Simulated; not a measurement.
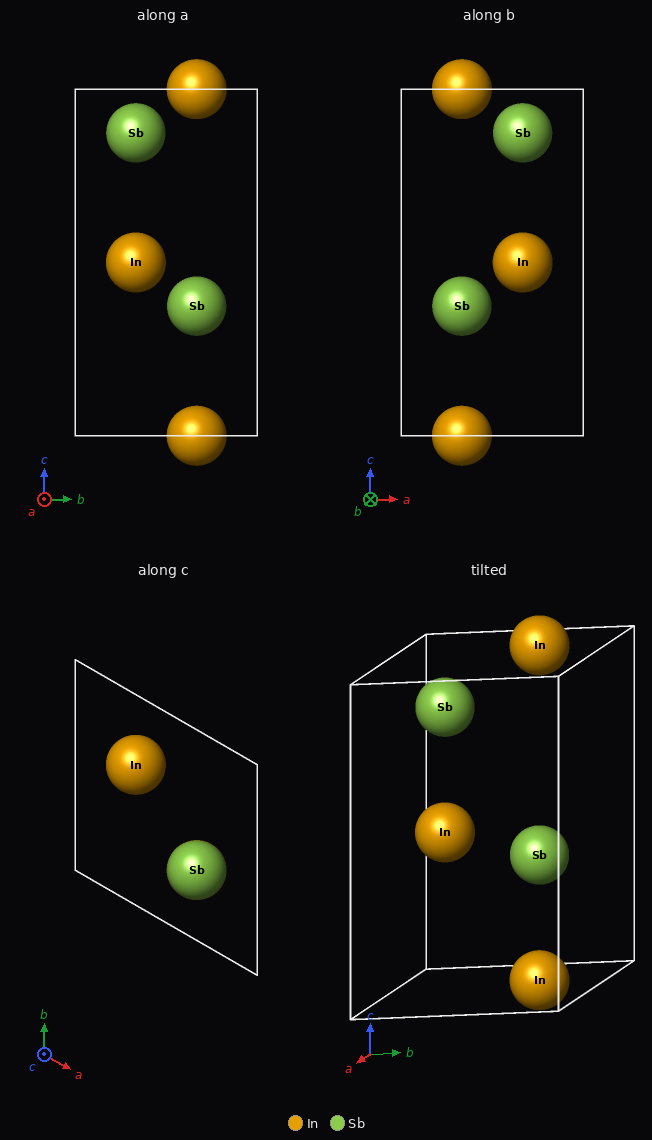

An orthographic spheres-only view of the structure, along the a axis, along the b axis, along the c axis and slightly off an axis. The parallelepiped is the conventional unit cell.

Lattice parameters: a = 4.6247 Å, b = 4.6247 Å, c = 7.6101 Å, α = 90.000°, β = 90.000°, γ = 120.000°.

Q: Convert the drawing into a CIF in P1 with every atom of the cell.

A:
```cif
data_structure
_symmetry_space_group_name_H-M 'P 1'
_symmetry_Int_Tables_number 1
_cell_length_a 4.6247
_cell_length_b 4.6247
_cell_length_c 7.6101
_cell_angle_alpha 90.000
_cell_angle_beta 90.000
_cell_angle_gamma 120.000
_cell_volume 140.96
loop_
_atom_site_label
_atom_site_type_symbol
_atom_site_fract_x
_atom_site_fract_y
_atom_site_fract_z
_atom_site_occupancy
In1 In 0.3333 0.6667 0.0005 1
In2 In 0.6667 0.3333 0.5005 1
Sb1 Sb 0.3333 0.6667 0.3745 1
Sb2 Sb 0.6667 0.3333 0.8745 1
```

The structure was taken from a structure type filled with these elements by a generator (whether the compound takes this form wasn't checked). Earlier steps of the study may have refined or changed the cell and positions. A calculation with the program used it as input.

Time and hardware: the HSE06 single point behind this (4 atoms in its input) took 3.4 min on 2 threads (processor not recorded). The program was a development build.
